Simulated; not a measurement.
System: chalcopyrite-type ZnSiAs2, space group I-42d, 8 atoms in the primitive cell, relaxed with r2SCAN; a = 5.604 Å, c = 10.930 Å (tetragonal axes). Starting point: PBE, built-in PAW set, no spin polarisation, no spin-orbit coupling, 4×4×4 k mesh, 420 eV cutoff, fixed occupations. Many-body step: G0W0 with empty bands 512, screening cutoff 120 eV and frequency treatment contour deformation.

In PBE the smallest gap over these k points is 1.15 eV, with direct gaps of 1.15 eV at Γ, 1.88 eV at X and 2.52 eV at Z.

What does G0W0 give?

Over the k points that were corrected, the smallest gap goes from 1.15 eV in PBE (direct at Γ) to 1.62 eV in G0W0 (direct at Γ), a change of +0.47 eV (+41 %). Counted from the valence top, the lowest empty level moves by +0.47 eV at Γ, +0.68 eV at X and +0.47 eV at Z; over the 8 points that were corrected the shifts run from +0.47 to +0.68 eV: a spread of 0.21 eV on a mean of 0.55 eV, so one scissor shift doesn't describe this level. Only two empty levels a point were corrected, so a higher one could drop under them. At Γ two empty levels change order: the one that is lowest in PBE moves by +0.86 eV. The top filled level also moves against the valence top, by −0.08 eV at Z. The quasiparticle weight (renormalisation factor) lies between 0.75 and 0.78 for the top filled and first empty levels.

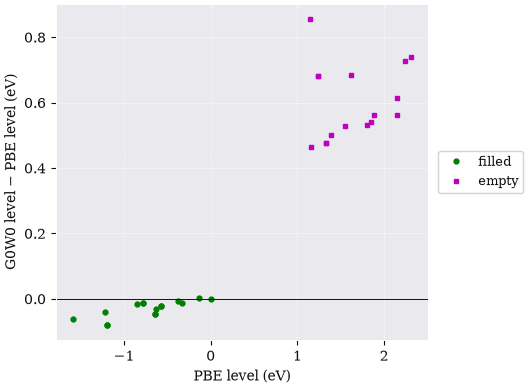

Change of each level from PBE to G0W0 against its PBE energy, both sets counted from their own valence top.

| k point | PBE direct gap (eV) | G0W0 direct gap (eV) |
| --- | --- | --- |
| Γ | 1.15 | 1.62 |
| X | 1.88 | 2.61 |
| Z | 2.52 | 3.08 |

The filled d shell of Zn makes such GW gaps lie low. Spin-orbit coupling is left out, which matters for As. The k mesh is thin for GW. Bands, cutoffs and mesh are finite, so these values aren't at the basis limit.
